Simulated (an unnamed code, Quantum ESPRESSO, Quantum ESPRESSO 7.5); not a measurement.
**Ballistic transmission: C2 in line between two Rh chains**

Wanted: the transmission near the Fermi level and the conductance of this junction: C2 in line between two Rh chains.

Calculated with Quantum ESPRESSO 7.5; plane-wave DFT, PBE, GBRV ultrasoft pseudopotentials (cross-check by the unnamed code with PAW datasets).

### Step 1. The starting structure

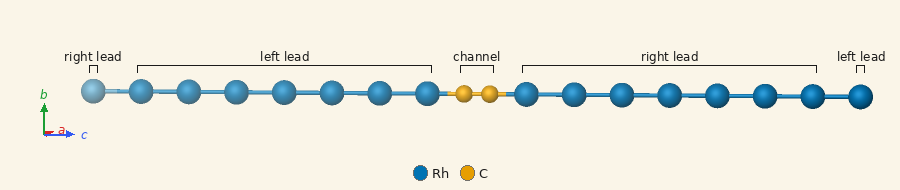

The cell as given, from the side, with the c axis across the page (rhodium blue, carbon orange). Some periodic images of atoms are drawn too.

The cell holds 16 atoms: 14 Rh and 2 C. Cell: a = 7.500 Å, b = 7.500 Å, c = 34.671 Å, α = 90.0°, β = 90.0°, γ = 90.0°. Regions: left lead, 7 atoms (7 Rh); channel, 2 atoms (2 C); right lead, 7 atoms (7 Rh). Vacuum lies along a and b. The structure is stacked along c, and the current runs across the ab planes.

### Step 2. Self-consistent run

One periodic cell holds a stretch of lead, the junction and more lead; the atoms stay as built.

scf.in

```
&control
  prefix = 'scf'
  outdir = './out'
  pseudo_dir = './pseudo'
  calculation = 'scf'
  tprnfor = .true.
/
&system
  ibrav = 0
  nat = 16
  ntyp = 2
  ecutwfc = 34
  ecutrho = 170
  occupations = 'smearing'
  smearing = 'mv'
  degauss = 0.01
/
&electrons
  conv_thr = 1e-07
  mixing_beta = 0.25
  electron_maxstep = 120
  mixing_mode = 'local-TF'
/
ATOMIC_SPECIES
  Rh  102.9055  rh_pbe_v1.4.uspp.F.UPF
  C   12.0110  c_pbe_v1.2.uspp.F.UPF
CELL_PARAMETERS angstrom
  7.50000000000000 0.00000000000000 0.00000000000000
  0.00000000000000 7.50000000000000 0.00000000000000
  0.00000000000000 0.00000000000000 34.67140000000000
ATOMIC_POSITIONS crystal
  Rh  0.500000000000 0.500000000000 0.000000000000
  Rh  0.500000000000 0.500000000000 0.066337096281
  Rh  0.500000000000 0.500000000000 0.132674192562
  Rh  0.500000000000 0.500000000000 0.199011288843
  Rh  0.500000000000 0.500000000000 0.265348385124
  Rh  0.500000000000 0.500000000000 0.331685481405
  Rh  0.500000000000 0.500000000000 0.398022577687
  C   0.500000000000 0.500000000000 0.448949278079
  C   0.500000000000 0.500000000000 0.484713625640
  Rh  0.500000000000 0.500000000000 0.535640326032
  Rh  0.500000000000 0.500000000000 0.601977422313
  Rh  0.500000000000 0.500000000000 0.668314518595
  Rh  0.500000000000 0.500000000000 0.734651614876
  Rh  0.500000000000 0.500000000000 0.800988711157
  Rh  0.500000000000 0.500000000000 0.867325807438
  Rh  0.500000000000 0.500000000000 0.933662903719
K_POINTS automatic
  1 1 3 0 0 0
```

Launch:

```console
OMP_NUM_THREADS=1 mpirun -n 4 pw.x -nk 1 -in scf.in > scf.out
```

Output:

```text
Program PWSCF v.7.5 starts
[citation notice left out]

     Parallel version (MPI & OpenMP), running on       4 processor cores
     Number of MPI processes:                 4
     Threads/MPI process:                     1

     MPI processes distributed on     1 nodes
[...]
Current dimensions of program PWSCF are:
     Max number of different atomic species (ntypx) = 10
     Max number of k-points (npk) =  40000
     Max angular momentum in pseudopotentials (lmaxx) =  4
     Message from routine setup:
     using ibrav=0 with symmetry is DISCOURAGED, use correct ibrav instead

     R & G space division:  proc/nbgrp/npool/nimage =       4
     Subspace diagonalization in iterative solution of the eigenvalue problem:
     a serial algorithm will be used

     Parallelization info
     --------------------
     sticks:   dense  smooth     PW     G-vecs:    dense   smooth      PW
     Min         677     544    138               123167    88120   11190
     Max         678     545    139               123192    88133   11203
     Sum        2709    2177    553               492699   352507   44787

     Using Slab Decomposition

     bravais-lattice index     =            0
     lattice parameter (alat)  =      14.1729  a.u.
     unit-cell volume          =   13161.0490 (a.u.)^3
     number of atoms/cell      =           16
     number of atomic types    =            2
     number of electrons       =       218.00
     number of Kohn-Sham states=          131
     kinetic-energy cutoff     =      34.0000  Ry
     charge density cutoff     =     170.0000  Ry
     scf convergence threshold =      1.0E-07
     mixing beta               =       0.2500
     number of iterations used =            8  local-TF  mixing
     Exchange-correlation= SLA  PW   PBE  PBE
                           (   1   4   3   4   0   0   0)

     celldm(1)=  14.172946  celldm(2)=   0.000000  celldm(3)=   0.000000
     celldm(4)=   0.000000  celldm(5)=   0.000000  celldm(6)=   0.000000

     crystal axes: (cart. coord. in units of alat)
               a(1) = (   1.000000   0.000000   0.000000 )
               a(2) = (   0.000000   1.000000   0.000000 )
               a(3) = (   0.000000   0.000000   4.622853 )

     reciprocal axes: (cart. coord. in units 2 pi/alat)
               b(1) = (  1.000000  0.000000  0.000000 )
               b(2) = (  0.000000  1.000000  0.000000 )
               b(3) = (  0.000000  0.000000  0.216317 )

     PseudoPot. # 1 for Rh read from file:
     ./pseudo/rh_pbe_v1.4.uspp.F.UPF
     Pseudo is Ultrasoft + core correction, Zval = 15.0
     Generated by new atomic code, or converted to UPF format
     Using radial grid of  969 points,  7 beta functions with:
                l(1) =   0
                l(2) =   0
                l(3) =   1
                l(4) =   1
                l(5) =   2
                l(6) =   2
                l(7) =   2
     Q(r) pseudized with  8 coefficients,  rinner =    1.200   1.200   1.200
                                                       1.200   1.200

     PseudoPot. # 2 for C  read from file:
     ./pseudo/c_pbe_v1.2.uspp.F.UPF
     Pseudo is Ultrasoft + core correction, Zval =  4.0
     Generated by new atomic code, or converted to UPF format
     Using radial grid of  721 points,  4 beta functions with:
                l(1) =   0
                l(2) =   0
                l(3) =   1
                l(4) =   1
     Q(r) pseudized with  8 coefficients,  rinner =    1.100   1.100   1.100

     atomic species   valence    mass     pseudopotential
     Rh               15.00   102.90550     Rh( 1.00)
     C                 4.00    12.01100     C ( 1.00)

      8 Sym. Ops. (no inversion) found

   Cartesian axes

     site n.     atom                  positions (alat units)
         1        Rh     tau(   1) = (   0.5000000   0.5000000   0.0000000  )
         2        Rh     tau(   2) = (   0.5000000   0.5000000   0.3066667  )
         3        Rh     tau(   3) = (   0.5000000   0.5000000   0.6133333  )
         4        Rh     tau(   4) = (   0.5000000   0.5000000   0.9200000  )
         5        Rh     tau(   5) = (   0.5000000   0.5000000   1.2266667  )
         6        Rh     tau(   6) = (   0.5000000   0.5000000   1.5333333  )
         7        Rh     tau(   7) = (   0.5000000   0.5000000   1.8400000  )
         8        C      tau(   8) = (   0.5000000   0.5000000   2.0754267  )
         9        C      tau(   9) = (   0.5000000   0.5000000   2.2407600  )
        10        Rh     tau(  10) = (   0.5000000   0.5000000   2.4761867  )
        11        Rh     tau(  11) = (   0.5000000   0.5000000   2.7828533  )
        12        Rh     tau(  12) = (   0.5000000   0.5000000   3.0895200  )
        13        Rh     tau(  13) = (   0.5000000   0.5000000   3.3961867  )
        14        Rh     tau(  14) = (   0.5000000   0.5000000   3.7028533  )
        15        Rh     tau(  15) = (   0.5000000   0.5000000   4.0095200  )
        16        Rh     tau(  16) = (   0.5000000   0.5000000   4.3161867  )

     number of k points=     2  Marzari-Vanderbilt smearing, width (Ry)=  0.0100
                       cart. coord. in units 2pi/alat
        k(    1) = (   0.0000000   0.0000000   0.0000000), wk =   0.6666667
        k(    2) = (   0.0000000   0.0000000   0.0721055), wk =   1.3333333

     Dense  grid:   492699 G-vectors     FFT dimensions: (  60,  60, 288)

     Smooth grid:   352507 G-vectors     FFT dimensions: (  54,  54, 243)

     Estimated max dynamical RAM per process >     821.27 MB

     Estimated total dynamical RAM >       3.21 GB

     Initial potential from superposition of free atoms

     starting charge     210.9985, renormalised to     218.0000

     negative rho (up, down):  7.740E-01 0.000E+00
     Starting wfcs are  176 randomized atomic wfcs

     total cpu time spent up to now is        4.6 secs

     per-process dynamical memory:   179.7 Mb

     Self-consistent Calculation

     iteration #  1     ecut=    34.00 Ry     beta= 0.25
     Davidson diagonalization with overlap
     ethr =  1.00E-02,  avg # of iterations =  2.0

     negative rho (up, down):  8.815E-01 0.000E+00

     total cpu time spent up to now is       15.2 secs

     total energy              =   -2415.24205499 Ry
     estimated scf accuracy    <     146.78955702 Ry

     iteration #  2     ecut=    34.00 Ry     beta= 0.25
[...]
negative rho (up, down):  9.852E-01 0.000E+00

[...]
total energy              =   -2416.17929200 Ry
     estimated scf accuracy    <       8.09194754 Ry

[...]
negative rho (up, down):  8.341E-01 0.000E+00

[...]
total energy              =   -2415.90591306 Ry
     estimated scf accuracy    <       0.04527056 Ry

     iteration # 12     ecut=    34.00 Ry     beta= 0.25
[...]
negative rho (up, down):  7.922E-01 0.000E+00

[...]
total energy              =   -2415.90265256 Ry
     estimated scf accuracy    <       0.28058418 Ry

     iteration # 13     ecut=    34.00 Ry     beta= 0.25
[...]
negative rho (up, down):  7.858E-01 0.000E+00

[...]
total energy              =   -2415.90375300 Ry
     estimated scf accuracy    <       0.01357700 Ry

     iteration # 14     ecut=    34.00 Ry     beta= 0.25
[...]
negative rho (up, down):  7.761E-01 0.000E+00

[...]
total energy              =   -2415.90351995 Ry
     estimated scf accuracy    <       0.00918225 Ry

[...]
iteration # 20     ecut=    34.00 Ry     beta= 0.25
[...]
negative rho (up, down):  7.507E-01 0.000E+00

[...]
total energy              =   -2415.90301838 Ry
     estimated scf accuracy    <       0.00055440 Ry

     iteration # 21     ecut=    34.00 Ry     beta= 0.25
[...]
negative rho (up, down):  7.509E-01 0.000E+00

[...]
total energy              =   -2415.90302524 Ry
     estimated scf accuracy    <       0.00011350 Ry

     iteration # 22     ecut=    34.00 Ry     beta= 0.25
[...]
negative rho (up, down):  7.510E-01 0.000E+00

[...]
total energy              =   -2415.90302604 Ry
     estimated scf accuracy    <       0.00001037 Ry

     iteration # 23     ecut=    34.00 Ry     beta= 0.25
[...]
negative rho (up, down):  7.510E-01 0.000E+00

[...]
total energy              =   -2415.90302882 Ry
     estimated scf accuracy    <       0.00000333 Ry

     iteration # 24     ecut=    34.00 Ry     beta= 0.25
[...]
negative rho (up, down):  7.510E-01 0.000E+00

[...]
total energy              =   -2415.90302961 Ry
     estimated scf accuracy    <       0.00000073 Ry

     iteration # 25     ecut=    34.00 Ry     beta= 0.25
[...]
negative rho (up, down):  7.510E-01 0.000E+00

[...]
total energy              =   -2415.90303084 Ry
     estimated scf accuracy    <       0.00000056 Ry

     iteration # 26     ecut=    34.00 Ry     beta= 0.25
[...]
negative rho (up, down):  7.510E-01 0.000E+00

[...]
total energy              =   -2415.90303118 Ry
     estimated scf accuracy    <       0.00000046 Ry

     iteration # 27     ecut=    34.00 Ry     beta= 0.25
[...]
negative rho (up, down):  7.510E-01 0.000E+00

[...]
End of self-consistent calculation

          k = 0.0000 0.0000 0.0000 ( 44161 PWs)   bands (ev):

   -49.9623 -49.9246 -49.8621 -49.7767 -49.6772 -49.5148 -49.3156 -49.1463
   -48.9847 -48.7896 -48.6079 -48.4881 -48.3945 -48.3394 -48.0829 -48.0829
   -48.0815 -48.0815 -48.0566 -48.0566 -48.0204 -48.0204 -47.9896 -47.9896
   -47.9818 -47.9818 -47.9628 -47.9628 -47.9357 -47.9357 -47.9319 -47.9319
   -47.9146 -47.9146 -47.8812 -47.8812 -47.8722 -47.8722 -47.8341 -47.8341
   -47.8337 -47.8337 -16.4893 -10.1237  -8.7844  -7.9884  -7.7210  -7.1674
    -6.6523  -6.6100  -6.6100  -6.2565  -6.2565  -6.1917  -6.1917  -5.8646
    -5.8646  -5.8256  -5.8256  -5.8013  -5.2377  -5.2377  -5.2206  -5.1824
    -5.1824  -4.3853  -4.3853  -4.3581  -4.3581  -4.2703  -3.8749  -3.8679
    -3.8384  -3.8304  -3.7741  -3.7676  -3.7257  -3.6750  -3.6705  -3.5832
    -3.5795  -3.5393  -3.4936  -3.4913  -3.4506  -3.4166  -3.4166  -3.3849
    -3.3849  -3.3547  -3.3535  -3.3276  -3.2211  -3.2208  -3.1252  -3.1251
    -3.1152  -3.0030  -2.9998  -2.9987  -2.8862  -2.8857  -2.8121  -2.8115
    -2.7974  -2.7648  -2.7631  -2.7629  -2.7328  -2.7312  -2.4493  -2.4154
    -2.4154  -2.4127  -2.4127  -2.3199  -2.0766  -1.9826  -1.7574  -1.6750
    -1.6652  -1.6652  -1.6344  -1.6344  -1.3348  -0.4846   0.2642   0.7063
     0.7063   0.7505   0.7506

          k = 0.0000 0.0000 0.0721 ( 44030 PWs)   bands (ev):

   -49.9618 -49.9243 -49.8618 -49.7764 -49.6775 -49.5146 -49.3151 -49.1459
   -48.9837 -48.7894 -48.6079 -48.4873 -48.3941 -48.3392 -48.0824 -48.0824
   -48.0815 -48.0815 -48.0564 -48.0564 -48.0202 -48.0202 -47.9893 -47.9893
   -47.9815 -47.9815 -47.9627 -47.9627 -47.9357 -47.9357 -47.9316 -47.9316
   -47.9147 -47.9147 -47.8808 -47.8808 -47.8719 -47.8719 -47.8340 -47.8340
   -47.8333 -47.8333 -16.4893 -10.1235  -8.7838  -8.0045  -7.6759  -7.2392
    -6.6094  -6.6094  -6.5605  -6.2783  -6.2783  -6.1321  -6.1321  -5.9962
    -5.9962  -5.9162  -5.6605  -5.6605  -5.4482  -5.4482  -5.0928  -4.9482
    -4.9482  -4.6695  -4.6695  -4.3991  -4.0595  -4.0595  -3.8741  -3.8661
    -3.8382  -3.8310  -3.7735  -3.7675  -3.7297  -3.7297  -3.6751  -3.6703
    -3.5905  -3.5820  -3.5786  -3.5392  -3.4938  -3.4920  -3.4507  -3.3531
    -3.3524  -3.3369  -3.2232  -3.2226  -3.1232  -3.1231  -3.1212  -3.1078
    -3.0652  -3.0652  -3.0015  -3.0010  -2.8844  -2.8832  -2.8141  -2.8127
    -2.8119  -2.7606  -2.7599  -2.7332  -2.7332  -2.7321  -2.7315  -2.6839
    -2.4294  -2.3594  -2.1142  -2.1142  -2.0268  -1.9798  -1.8513  -1.8513
    -1.7766  -1.7498  -1.5347  -1.5347  -1.2342  -0.5737   0.3502   0.6329
     0.6330   0.8932   0.8933

     the Fermi energy is    -2.6986 ev

!    total energy              =   -2415.90303118 Ry
     estimated scf accuracy    <       0.00000008 Ry
     smearing contrib. (-TS)   =      -0.00331959 Ry
     internal energy E=F+TS    =   -2415.89971159 Ry

     The total energy is F=E-TS. E is the sum of the following terms:
     one-electron contribution =   -3357.96186093 Ry
     hartree contribution      =    1694.19179454 Ry
     xc contribution           =    -424.04585015 Ry
     ewald contribution        =    -328.08379505 Ry

     convergence has been achieved in  27 iterations

     negative rho (up, down):  7.510E-01 0.000E+00

     Forces acting on atoms (cartesian axes, Ry/au):

     atom    1 type  1   force =     0.00000000    0.00000000   -0.00077179
     atom    2 type  1   force =     0.00000000    0.00000000   -0.00287337
     atom    3 type  1   force =     0.00000000    0.00000000    0.00717517
     atom    4 type  1   force =     0.00000000    0.00000000    0.00245523
     atom    5 type  1   force =     0.00000000    0.00000000   -0.02164125
     atom    6 type  1   force =     0.00000000    0.00000000    0.00753587
     atom    7 type  1   force =     0.00000000    0.00000000   -0.09846943
     atom    8 type  2   force =     0.00000000    0.00000000   -0.10055991
     atom    9 type  2   force =     0.00000000    0.00000000    0.10048739
     atom   10 type  1   force =     0.00000000    0.00000000    0.09847755
     atom   11 type  1   force =     0.00000000    0.00000000   -0.00753099
     atom   12 type  1   force =     0.00000000    0.00000000    0.02164331
     atom   13 type  1   force =     0.00000000    0.00000000   -0.00245952
     atom   14 type  1   force =     0.00000000    0.00000000   -0.00717191
     atom   15 type  1   force =     0.00000000    0.00000000    0.00289397
     atom   16 type  1   force =     0.00000000    0.00000000    0.00080967

     Total force =     0.201958     Total SCF correction =     0.000763

[...]
=------------------------------------------------------------------------------=
   JOB DONE.
=------------------------------------------------------------------------------=
```

Elapsed: 4.1 min, on 4 MPI ranks of Arm Neoverse V2, shared host; peak memory 3.2 GiB.

Read from the output:

```
free energy  : -32870.0353 eV
Fermi energy : -2.699 eV
```

The program's own clock; routines nest. Time by routine:

```csv
routine,wall time (s),calls
PWSCF,244.6,1
electrons,237.5,1
c_bands,160.8,27
cegterg,157,54
h_psi,94.94,162
fftw,68.66,36864
vloc_psi,59,162
sum_band,42.01,27
calbec,26.96,224
newd,18.37,28
add_vuspsi,17.63,162
s_psi,17.62,162
h_psi:calbec,17.5,162
mix_rho,14.56,27
```

The run needed 27 iterations to bring the estimated error under 1e-07 Ry; the largest force on any atom, held or free, is 2.59 eV/Å.

(Continued in part 2 of 4.)

[Logs are printed without paths, hosts, clocks, repeated set-up lines and the standing remarks that a program may print on its own settings, such as how far it seeks lower states.]

[Hosts, paths, dates, database ids (printed as entryN), source tags and the programs' standing remarks are cut or masked in the printed files.]

[Maps of the electrostatic potential energy from the unnamed code leave out the sawtooth potential of an applied field or a dipole correction, so their vacuum need not be flat; planar profiles and work functions include it.]
